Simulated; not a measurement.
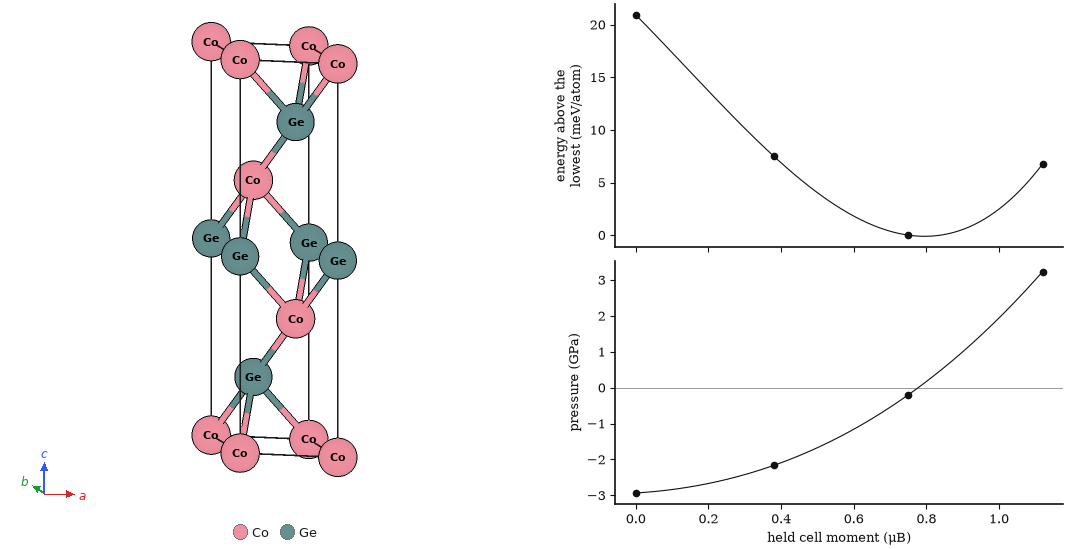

The picture above shows the energy above the lowest and pressure against held cell moment for CoGe, space group R-3m (No. 166) (cell built by us, not taken from a database). The conventional cell is drawn beside the plot.

Cell as given: a = 4.048 Å, b = 4.048 Å, c = 4.048 Å, α = 40.33°, β = 40.33°, γ = 40.33°; 2 atoms.

Method: fixed-spin-moment curve at fixed atoms: the total collinear moment of the cell is held, energies count from the lowest point of the curve, pressure is positive in compression; plane-wave DFT of a periodic cell. Level: r2SCAN, collinear spin.

- cell charge: 0 e
- exact exchange fraction: 0
- potentials: PAW default
- wave cutoff: 500 eV
- k mesh: 18x18x18
- occupation rule: Gaussian
- occupation width: 0.1 eV

### At which held cell moment is the energy above the lowest least?

The lowest computed point is at held cell moment 0.75 μB (0.0 meV/atom), and no other minimum shows.

### How does the pressure vary with held cell moment?

It rises from −2.933 GPa at held cell moment 0.00 μB to 3.232 GPa at 1.12 μB, and changes sign near 0.77 μB.

Keep in mind: one run started without moments; not tested for a lower state.

The computed values:

```tsv
held cell moment (μB)	energy above the lowest (meV/atom)	pressure (GPa)
0.00	20.9	-2.933
0.38	7.5	-2.164
0.75	0.0	-0.201
1.12	6.8	3.232
```

Time and hardware: 4 timed runs behind this (r2SCAN single point; inputs of 2 atoms) took 57 s to 2.2 min of wall time each, on one thread of Arm Neoverse V2. Launch command: `dft run input.yaml --threads 1 --pin off --max-ram 2560MiB --backend cpu --events-out ev --progress --plain --runs-dir out`. The hosts were shared, and the program was a development build.
